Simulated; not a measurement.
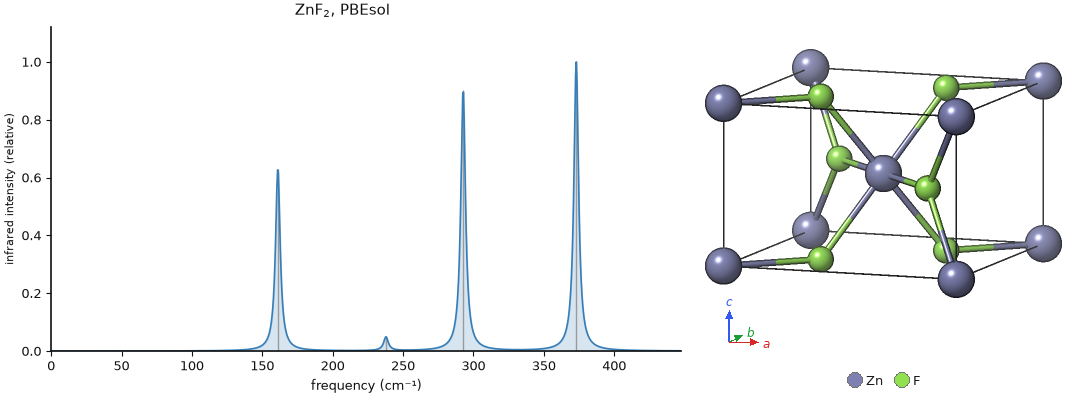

The picture above shows the infrared spectrum of the zone-centre phonons for ZnF₂, space group P4_2/mnm (No. 136) (cell built by us, not taken from a database). Lines are broadened by Lorentzians of 4 cm⁻¹ full width; the spectrum is scaled to its strongest line. These are zero-field (TO) frequencies; inactive modes don't show. The conventional cell is drawn beside the plot.

Structure:
```
Zn F
1.0
     4.71985    0.00000    0.00000
     0.00000    4.71985    0.00000
     0.00000    0.00000    3.12638
Zn F
2 4
Direct
  0.00000 0.00000 0.00000
  0.50000 0.50000 0.50000
  0.30384 0.30384 0.00000
  0.19616 0.80384 0.50000
  0.80384 0.19616 0.50000
  0.69616 0.69616 0.00000
```

Computed with an electronic-structure code: perturbation theory at the zone centre of a relaxed insulator, optical modes (intensities summed over a level), dielectric tensors and Born charges, a negative frequency is imaginary, spin-unpolarised plane waves. Level: PBEsol.

- periodic directions: 3
- potentials: PAW
- wave cutoff: 420 eV
- k mesh: 4×4×6

Which are the strongest infrared lines?

The strongest infrared line is at 373.0 cm⁻¹, followed by 292.7 (90 % of it) and 161.0 (63 % of it).

The computed values:

```csv
frequency (cm⁻¹),degeneracy,infrared ((debye/Å)²/amu)
63.3,1,0
115.3,1,0
161.0,2,7.93
237.8,2,0.601
238.9,2,0
239.3,1,0
292.7,1,11.3
328.4,1,0
352.4,1,0
373.0,2,12.6
503.5,1,0
```

Cost: the PBEsol phonon run behind this took 40 s (wall time) on 4 threads of AMD EPYC 7R43 (Zen 3), with a peak memory of 0.82 GiB. Launch command: `dft run input.yaml --threads 4 --pin off --max-ram 7372MiB --backend cpu --events-out ev --progress --plain --runs-dir out`. The host was shared, so the time is rough. The program was a development build.
